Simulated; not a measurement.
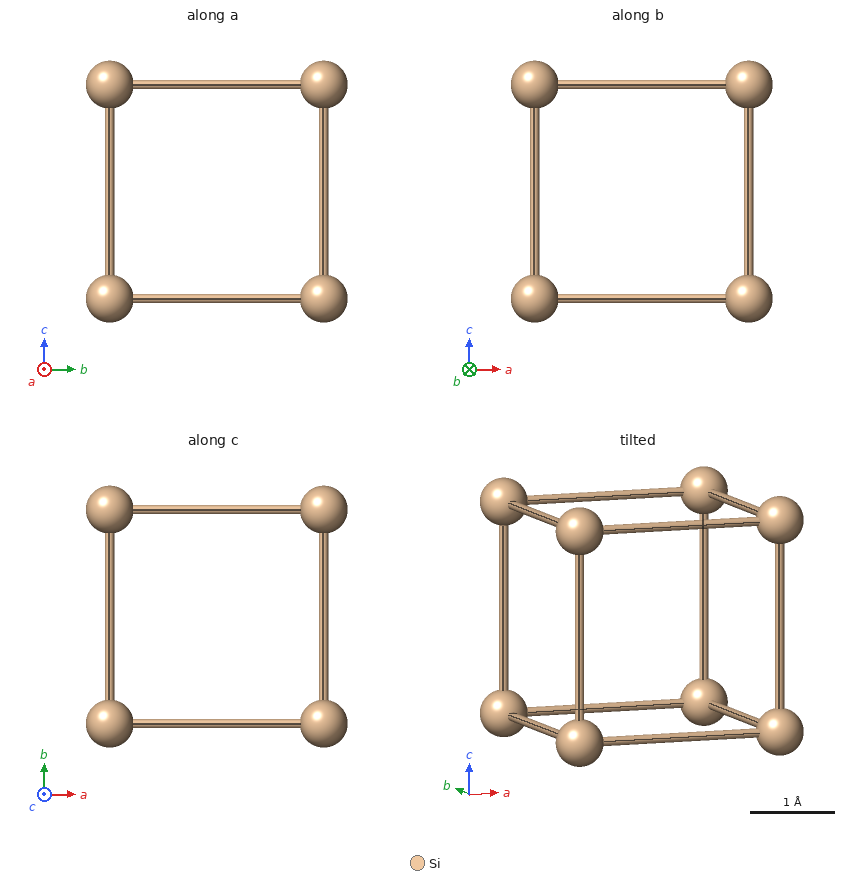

This ball-and-stick model is shown along the a axis, along the b axis, along the c axis and slightly off an axis. Atoms at the boundary of the conventional unit cell (the box) are drawn once for each face, edge or corner they touch.

Lattice parameters: a = 2.5657 Å, b = 2.5657 Å, c = 2.5657 Å, α = 90.000°, β = 90.000°, γ = 90.000°.

> Give the structure in the form of a CIF with its space group and independent sites.

```cif
data_structure
_symmetry_space_group_name_H-M 'P m -3 m'
_symmetry_Int_Tables_number 221
_cell_length_a 2.5657
_cell_length_b 2.5657
_cell_length_c 2.5657
_cell_angle_alpha 90.000
_cell_angle_beta 90.000
_cell_angle_gamma 90.000
_cell_volume 16.89
loop_
_atom_site_label
_atom_site_type_symbol
_atom_site_symmetry_multiplicity
_atom_site_Wyckoff_symbol
_atom_site_fract_x
_atom_site_fract_y
_atom_site_fract_z
_atom_site_occupancy
Si1 Si 1 a 0.0000 0.0000 0.0000 1
```

Starting structure: a structure type filled with this element by a generator (whether the element takes this form wasn't checked). The cell was then strained or its atoms displaced on purpose. It went into a calculation with the program.

Timing: the run behind this took 5.8 s (wall time) on one thread (processor not recorded). Launch command: `dft run input.yaml --threads 1 --pin off --max-ram 2048MiB --backend cpu --events-out ev --progress --plain --runs-dir out`. The program was a development build.
